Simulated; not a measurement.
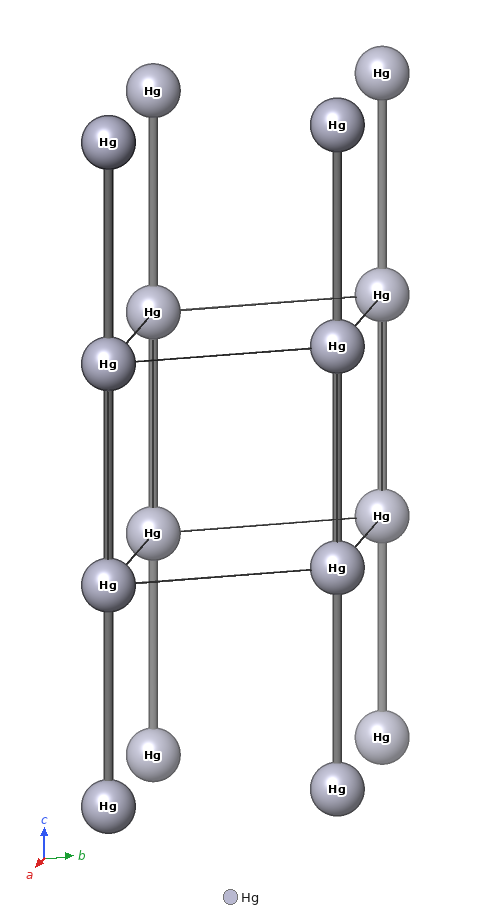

Shown here is a ball-and-stick view of the crystal, taken slightly off an axis. One conventional unit cell is framed, with atoms on its boundary repeated. Bonded atoms from the next cells complete the picture.

Hg, simple hexagonal, space group P6/mmm (No. 191), a = 3.271 Å, b = 3.271 Å, c = 3.058 Å, α = 90.00°, β = 90.00°, γ = 120.00°. Origin of the cell: a random cell made by a generator, so it need not be a real form of the element. Earlier steps of the study, as a rule a relaxation of our own, may have changed the cell and positions, so they can lie some per cent off the listed ones. The program was used for an electronic-structure calculation on it.

This one geometry was computed with an electronic-structure code (DFT, plane waves, PAW) at three levels of theory: r2SCAN, PBE with spin-orbit coupling and PBE.

### Which level gives the highest pressure at this volume, and what does that say about its equilibrium volume?

Highest: PBE (0.0 GPa), which points to the largest equilibrium volume. Lowest, with the smallest volume: r2SCAN (-1.6 GPa). Levels within 0.5 GPa of each other can't be told apart.

### How does the band gap change with the level of theory?

All levels give a metal.

### Collect the results in a table.

| level | cutoff (eV) | k-mesh of the run's cell | gap (eV) | pressure (GPa) |
| --- | --- | --- | --- | --- |
| r2SCAN | 500 | 18×18×18 | metal | -1.6 |
| PBE with spin-orbit coupling | 420 | 18×18×18 | metal | -0.9 |
| PBE | 420 | 18×18×18 | metal | 0.0 |

Gaps are taken on the k-mesh, the band path or extra points of each run.

Wall times: PBE single point, 20 s; r2SCAN single point, 40 s; PBE single point with spin-orbit coupling, 61 s. They ran on one thread of Intel Xeon at 2.7 GHz. Launch command: `dft run input.yaml --threads 1 --pin off --max-ram 2560MiB --backend cpu --events-out ev --progress --plain --runs-dir out`. Each time covers all that its run computed. The hosts were shared, so the times are rough. The program was a development build.
